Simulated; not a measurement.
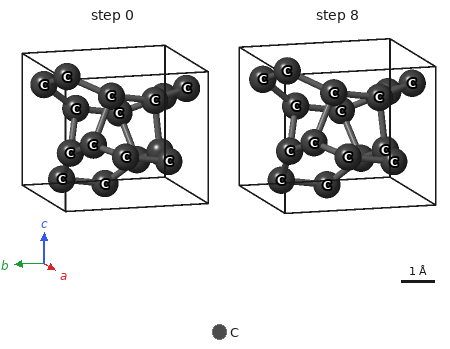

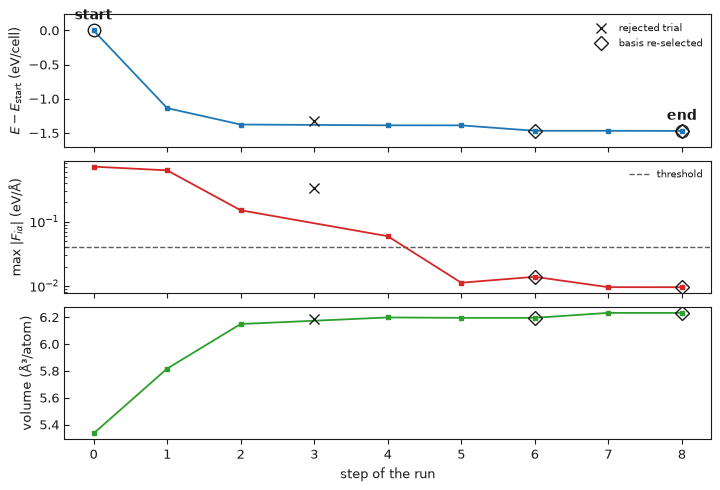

First and last geometry of a relaxation of solid C (a generated structure, set up in I-42m) (coarse preliminary run), with the history of the run. A ball-and-stick model of the conventional cell (2 times the calculation's cell), seen from a free direction. Lengths and directions refer to the drawn axes.

The calculation used an electronic-structure code, DFT PBE, scalar-relativistic, plane waves, PAW. Set-up: plane-wave cutoff 420 eV; k-point mesh 6 × 6 × 6; occupations gaussian; smearing width 0.1 eV; no spin polarisation; cell and atoms relaxed; force threshold 0.04 eV/Å; at most 70 steps.

Question: Did the run converge, and what did it change?

Answer: It converged. After 5 accepted moves (8 points after the start) the energy has fallen by 1.468 eV per cell of the calculation. The largest force component goes from 0.71 to 0.0095 eV/Å. Pressure: 71.67 GPa at the start and 0.08 GPa at the end. The line search rejected the trial step at point 3 of the run, counted from 0. At 2 points the geometry stayed and the basis and grid were re-selected for the new cell (energy shift of 79.2 meV per cell of the calculation at most each time). The largest moves relative to the cell, 0.030 Å, are those of C atoms. Cell: a = b 4.563 → 4.812 Å (+5.5 %), c 4.100 → 4.306 Å (+5.0 %). Volume +16.8 %. Near-neighbour distances that change, for instance: C–C 1.493 → 1.579 Å, C–C 1.597 → 1.643 Å. The space group stays I-42m (No. 121).

Time and hardware: the PBE cell relaxation behind this (8 atoms in its input) needed 23 s of wall time on one thread of AMD EPYC 7B13 (Zen 3), with a peak memory of 0.39 GiB. The command was `dft run input.yaml --threads 1 --pin off --max-ram 2560MiB --backend cpu --events-out ev --progress --plain --runs-dir out`. The host was shared with other jobs. The program was a development build.
